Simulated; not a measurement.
System: Al, space group P6/mmm (No. 191).

Structure:
```yaml
crystal:
  lattice:
    - [4.55421, 0.00000, 0.00000]
    - [-2.27711, 3.94406, 0.00000]
    - [0.00000, 0.00000, 2.81278]
  atoms:
    - { symbol: Al, position: [0.00000, 0.00000, 0.00000] }
    - { symbol: Al, position: [0.33333, 0.66667, 0.50000] }
    - { symbol: Al, position: [0.66667, 0.33333, 0.50000] }
```

Calculation: plane-wave DFT, scalar-relativistic PAW made under PBE with cores redone for the functional, no dispersion; the given relaxed cell is scaled uniformly, energy at zero smearing counts from the unscaled cell, pressure at the given Fermi-Dirac smearing is positive in compression. Level: PBEsol, no spin polarisation.

```json
{"setting": "wave cutoff", "value": "420 eV"}
{"setting": "smearing width", "value": "0.1 eV"}
{"setting": "k mesh", "value": "9×9×13"}
```

V(given) is 16.84 Å³/atom.

What does the calculation give for the energy change per atom and pressure against V/V(given)? The V/V(given) takes the values 0.88, 0.92, 0.96, 1.00, 1.04, 1.08, 1.12.

A third-order Birch–Murnaghan fit gives V0 = 16.81 Å³/atom, B0 = 72.2 GPa and B′ = 4.5. The energy change per atom is 66.59 meV at V/V(given) 0.88 and 45.89 meV at 1.12; the lowest computed point is at V/V(given) 1.00 (0.00 meV). The pressure falls from 12.10 GPa at V/V(given) 0.88 to −6.38 GPa at 1.12, and changes sign near 1.00.

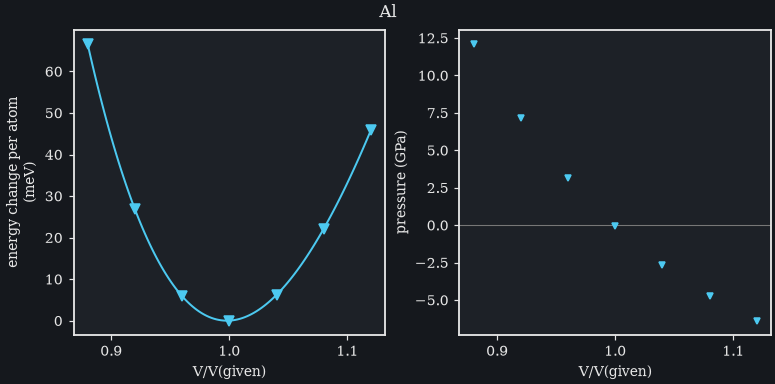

Time and hardware: 7 timed runs behind this (PBEsol equation of state; inputs of 3 atoms) took 1.4 to 1.6 s of wall time each (median 1.5 s), on 2 threads (processor not recorded). The program was a development build.
